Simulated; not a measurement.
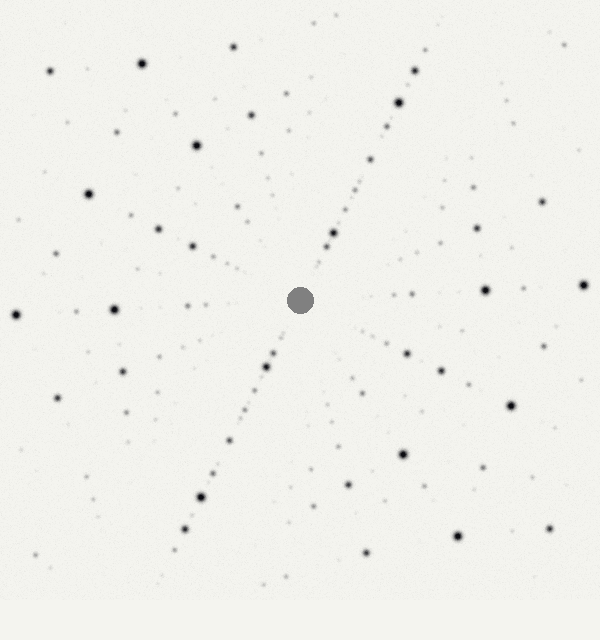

Simulated back-reflection Laue pattern (white X-rays, 0.45 to 2.2 Å, flat plate covering ±45° about the beam, kinematic intensities, seen from the source).

Question: Which symmetry elements lie along the beam?

Answer: 2mm: a twofold axis with two mirror lines.

The crystal is Mo, space group P6_3/mmc (No. 194), a = 2.72 Å, c = 4.78 Å (hexagonal axes). Structure: the geometry relaxed with the program, DFT, LDA (PW92), plane waves (420 eV) with PAW, scalar-relativistic; the starting structure was generated, so it need not be a known form of this composition.

The direction [210] points towards the source.

The run behind this (2 atoms in its input) took 18 s (wall time) on 2 threads of Arm Neoverse N1. The host was shared, and the program was a development build.
